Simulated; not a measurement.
CaO: band-structure calculation

CaO (2 atoms in the cell), computed with DFT, PBE, plane waves, PAW, no spin polarisation.

The structure was built on a prototype by a generator. The geometry comes from this level: r2SCAN (a point of a series of strains). It belongs to a series of runs on one base structure; here: hydrostatic strain +4.5%.

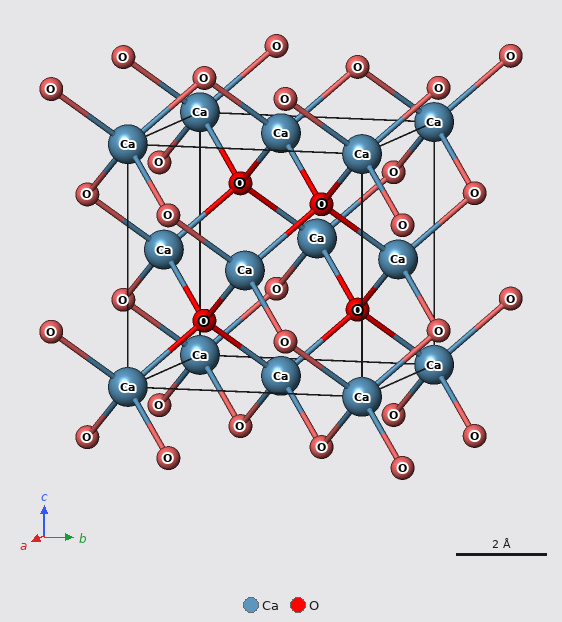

*The structure as given in the input (ball-and-stick view of the cell 4 times as large as that of the calculation, set on its symmetry axes, seen slightly off an axis; neighbours outside the cell are drawn fainter).*

## Key numbers

| quantity | value |
| --- | --- |
| outcome | converged |
| space group (tolerance 0.01 Å) | F-43m (216) |
| electrons treated | 16 |
| free energy | −2387.2602 eV |
| Fermi energy | 5.097 eV |
| gap on the k-point mesh | 2.89 eV |
| pressure | −6.83 GPa |
| largest force (length of the vector) | under 0.001 eV/Å |
| hardware | 4 threads of an Arm (aarch64) CPU, shared host |
| wall time | 0.78 s (CPU time 2.5 s) |
| peak memory | 0.29 GiB |

## Notes

The cell is under a tension of 6.8 GPa at this level, so it is not at its volume of zero pressure.

## Input
```yaml
crystal:
  lattice:
    - [0.0, 2.7232526504, 2.7232526504]
    - [2.7232526504, 0.0, 2.7232526504]
    - [2.7232526504, 2.7232526504, 0.0]
  atoms:
    - { symbol: Ca, position: [0.0, 0.0, 0.0] }
    - { symbol: O, position: [0.25, 0.25, 0.25] }
kpoints:
  mp_grid: { grid: [8, 8, 8] }
  band_path:
    path:
      - [0.0, 0.0, 0.0]
      - [-0.5, -0.5, 0.0]
      - [-0.375, -0.375, 0.25]
      - [-0.375, 0.0, 0.375]
      - [0.0, 0.0, 0.5]
      - [-0.5, -0.25, 0.25]
    npoints: 1
hamiltonian:
  xc: pbe
scf:
  occupations: { method: fermi_dirac, width: 0.02 }
  n_extra_bands: 4
output:
  forces: true
  stress: true
  eigenvalues: true
```

## The program's output
```
scf.n_extra_bands = 4 over 8 filled bands (N_el = 16.0): the run solves 12 bands
Engine: dft, aarch64-unknown-linux-gnu
Pseudopotentials: kind: paw
Pseudopotential: Ca, paw, valence charge 10, recommended cutoff 420 eV (normal), Ca.paw
Pseudopotential: O, paw, valence charge 6, recommended cutoff 420 eV (normal), O.paw
Functional definition: PBE
  parameter kappa = 0.804
  parameter beta = 0.06672455060314922
  exchange = pbe_x(kappa = kappa, mu = beta*pi^2/3)
  correlation = pbe_c(beta = beta)
Crystal: 2 atoms, lattice volume = 40.392 Å³
Basis set: ecut = 420 eV, 749 PW (Γ), exchange–correlation on 54×54×54 points (8 copies of the dense FFT grid, shifted against one another)
Bands: 12, of which v1, the nominal top of the filled ones, is band 8 counted from 1 (7 counted from 0)
Symmetry: 24 space group operations
Space group: F-43m (ITA 216), of the structure as read, at distance tolerance 3.4e-5 Å
k-points: 29 of 512 (time reversal used)
Non-local potential: Ca, projectors of the file, l = 0: 3, l = 1: 2, l = 2: 2
Non-local potential: O, projectors of the file, l = 0: 2, l = 1: 2, l = 2: 1
PAW form: soft (Blöchl's): semilocal exchange-correlation on the pseudo side does not see the compensation charge
PAW one-centre angular grid: Ca, 110 points (default); XC on 64 Gauss nodes
PAW one-centre angular grid: O, 110 points (default); XC on 64 Gauss nodes
Initial density: superposition of atomic densities (neutral atoms: chi_scale 0, normalization atom), corrected by the library's trained network
Initial wavefunctions: pseudopotential atomic-orbital guess
Functional: x = pbe(κ = 0.804, μ = 0.2195149727645171), c = pbe(β = 0.06672455060314922)
SCF iter   1: F=—  HF=-2387.259850 eV  |F-HF|=—  |Δ(HF+E_count)|=         —  Δρ=7.49e-4  dr2=9.61e-5  ethr=1.77e-3  ⟨swp⟩=7.3  Hψ=2557  notcnv=0
preconditioner: auto → none  [insulator: Δε(μ)=2.872 eV  Ē_g=17.131 eV  σ=0.020 eV  W_gap=1.00  n_scr=14 (ndim 8)  ℏωp=21.9 eV  f_vac=0.099  D(μ)=0.00/eV (n_scr^D=0)  ε∞_Penn≈2.6]
SCF iter   2: F=—  HF=-2387.260123 eV  |F-HF|=—  |Δ(HF+E_count)|=   2.73e-4  Δρ=8.84e-4  dr2=3.24e-4  ethr=6.00e-7  ⟨swp⟩=2.8  Hψ=923  notcnv=0
SCF iter   3: F=—  HF=-2387.260124 eV  |F-HF|=—  |Δ(HF+E_count)|=   7.29e-7  Δρ=3.62e-4  dr2=3.29e-5  ethr=6.00e-7  ⟨swp⟩=2.2  Hψ=512  notcnv=0
SCF iter   4: F=—  HF=-2387.260180 eV  |F-HF|=—  |Δ(HF+E_count)|=   5.62e-5  Δρ=2.55e-4  dr2=2.30e-5  ethr=2.06e-7  ⟨swp⟩=2.8  Hψ=577  notcnv=0
SCF iter   5: F=—  HF=-2387.260189 eV  |F-HF|=—  |Δ(HF+E_count)|=   8.66e-6  Δρ=8.28e-5  dr2=2.73e-6  ethr=1.44e-7  ⟨swp⟩=2.0  Hψ=431  notcnv=0
SCF iter   6: F=—  HF=-2387.260190 eV  |F-HF|=—  |Δ(HF+E_count)|=   1.10e-6  Δρ=2.49e-5  dr2=3.07e-7  ethr=1.71e-8  ⟨swp⟩=2.0  Hψ=435  notcnv=0
SCF iter   7: F=-2387.260190 eV  HF=-2387.260190 eV  |F-HF|=3.58e-9  |Δ(HF+E_count)|=   4.19e-8  Δρ=2.85e-6  dr2=4.15e-9  ethr=6.25e-10  ⟨swp⟩=5.1  Hψ=1633  notcnv=0
SCF 1 converged in 7 iterations: F = -2387.260190 eV  dr2 = 4.15e-9
  greatest PAW one-centre occupation: 0.995 electrons in one spin orbital (limit 2), on the Ca atom at site 0 (counted from 0), in its partial waves of l = 0
NSCF: frozen V_eff on 6 k-points
SCF converged after 7 iterations
Free energy (F): -2387.260190 eV
Harris-Foulkes:  -2387.260190 eV  (|F-HF|=3.58e-9)
Internal energy: -2387.260190 eV  (E = F + TS)
E sigma→0 (E₀):  -2387.260190 eV
Fermi energy:    5.097366 eV
--- Per-component energies (eV) ---
  E_band       = -161.793409
  E_kinetic    = 452.004674
  E_local      = -1183.510950  (includes V_loc(G=0)·N_el)
  E_nonlocal   = 111.265036
  E_hartree    = 412.160619
  E_xc         = -211.806432
  E_vxc        = -266.269465  (∫ρ·V_xc dr)
  E_paw        = -1015.895325  (= ΣΔE_a)
  E_vpaw       = -99.605675  (= ΣTr[D̂ρ^β])
  E_aug_tail   = 0.002404  (compensation charges beyond the density's cutoff)
  E_ewald      = -951.480215
  E_smearing   = -0.000000  (= −TS)
  E_closure    = -0.000000  (closes the sum)
  Σ components = -2387.260190   (vs F -2387.260190, Δ=0.00e0)
--- Forces (eV/Å), atoms counted from 1 ---
  atom   1  Ca     0.00000000    -0.00000000    -0.00000000
  atom   2  O     -0.00000000     0.00000000    -0.00000000
  max |Σ_I F_I| component: 1.30e-16 eV/Å
--- Stress (GPa, compression-positive) ---
       -6.832294       0.000000      -0.000000
        0.000000      -6.832294       0.000000
       -0.000000       0.000000      -6.832294
  P = ⅓ Tr σ = -6.8323 GPa (-68.323 kbar)
--- Band table (eV; the first three rows and the last of 29) ---
  k-point 0: bands = ["-34.1383", "-15.0917", "-15.0917", "-15.0917", "-10.9749", "3.2002", "3.2002", "3.2002", "6.5065", "11.0330", "11.0330", "12.3548"]
  k-point 1: bands = ["-34.1349", "-15.1529", "-15.0965", "-15.0965", "-10.9109", "3.0209", "3.2309", "3.2309", "7.0142", "10.8932", "10.8932", "12.1536"]
  k-point 2: bands = ["-34.1267", "-15.2925", "-15.1079", "-15.1079", "-10.7675", "2.7811", "3.3022", "3.3022", "8.0796", "10.7482", "10.7482", "11.7339"]
  k-point 28: bands = ["-34.1073", "-15.4665", "-15.2236", "-15.1762", "-10.4635", "2.9280", "3.1508", "3.6115", "8.3464", "9.6946", "11.4941", "12.0116"]
```

## File bands.tsv
```
# k_distance	band_0	band_1	band_2	band_3	band_4	band_5	band_6	band_7	band_8	band_9	band_10	band_11
# fermi_ev = 5.097366
# lock_threshold_ev = 1e-6
# [0, 0, 0] at k_distance = 0.000000
# [-0.5, -0.5, 0] at k_distance = 1.153618
# [-0.375, -0.375, 0.25] at k_distance = 1.561483
# [-0.375, 0, 0.375] at k_distance = 2.267927
# [0, 0, 0.5] at k_distance = 2.974371
# [-0.5, -0.25, 0.25] at k_distance = 3.790102
# levels_relative_to = fermi_ev
# free_energy_ev = -2387.260190
# largest_residual_norms_ev = 7.113e-4 1.834e-4 7.344e-4 9.358e-4 5.254e-4 9.758e-4 1.274e-3 1.253e-3 9.814e-4 6.611e-4 9.624e-4 8.603e-4
0.000000	-39.235700	-20.189057	-20.189057	-20.189057	-16.072228	-1.897188	-1.897188	-1.897188	1.409103	5.935644	5.935644	7.257450
1.153618	-39.204739	-20.609072	-20.271520	-20.271520	-15.564624	-2.649404	-1.477802	-1.477802	3.201237	4.727270	6.794647	7.071973
1.561483	-39.205373	-20.571704	-20.318266	-20.255069	-15.571904	-2.352272	-1.736454	-1.539812	3.296678	4.829569	6.110046	7.187502
2.267927	-39.205373	-20.571704	-20.318266	-20.255069	-15.571904	-2.352272	-1.736454	-1.539812	3.296678	4.829569	6.110046	7.187502
2.974371	-39.212404	-20.571013	-20.221326	-20.221326	-15.685791	-2.389895	-1.708196	-1.708196	4.226418	5.826100	5.826100	5.998135
3.790102	-39.204704	-20.563856	-20.320950	-20.273528	-15.560877	-2.169402	-1.946561	-1.485908	3.248995	4.597270	6.396742	6.914276
```

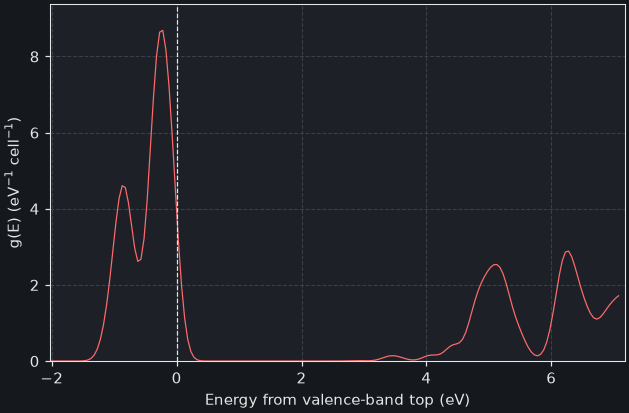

*Density of states (the curve is built from the levels of the k mesh with Gaussians 0.3 eV wide, which also blur the band edges), with energies from the valence-band top.*

There is a gap of 2.89 eV on the k-point mesh. Small ripples come from the finite k-point mesh.
